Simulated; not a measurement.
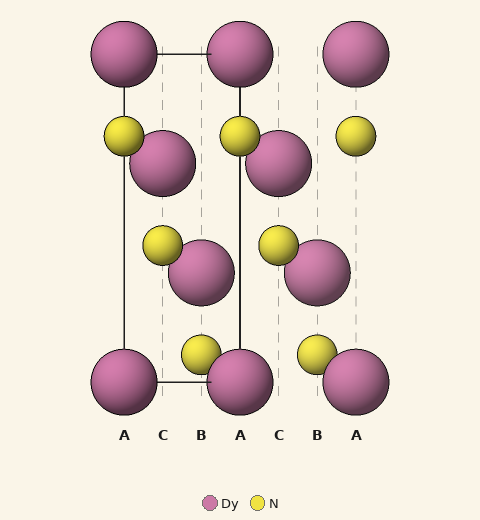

Projection along an edge of the hexagonal mesh, stacking direction [111] upwards. The dashed lines mark the three columns A (0, 0), B (1/3, 2/3) and C (2/3, 1/3). The box is the hexagonal cell of the face-centred cubic lattice. The sequence starts with the first layer at or above the cell's origin.

DyN (space group F-43m, No. 216): coordinates from a relaxation with DFT, PBE, PAW with the program's default frozen-core files, scalar-relativistic; the starting structure was generated, so it need not be a known form of this composition.

Question: Read off the stacking sequence over one period.

Answer: Dy(A) – N(B) – Dy(B) – N(C) – Dy(C) – N(A) (six layers in 9.07 Å).

Question: How are the N layers alone stacked?

Answer: N layers alone: BCA, the cubic close-packed type.

Question: Which positions between or in the N layers do the other atoms fill?

Answer: Dy: three tetrahedral sites, counted in one hexagonal cell.

Question: What short polytype symbol fits?

Answer: Polytype symbol 3C, the symbol of a tetrahedral polytype (number of double layers in the repeat and lattice).

Heights of the layers:

```tsv
layer	atoms (column)	height (Å)	to next (Å)
1	Dy(A)	0.00	0.76
2	N(B)	0.76	2.27
3	Dy(B)	3.02	0.76
4	N(C)	3.78	2.27
5	Dy(C)	6.05	0.76
6	N(A)	6.80	2.27
```

Cost: the run behind this (2 atoms in its input) took 53 s of wall time on one thread (processor not recorded). Launch command: `dft run input.yaml --threads 1 --pin off --max-ram 3072MiB --backend cpu --events-out ev --progress --plain --runs-dir out`. The program was a development build.
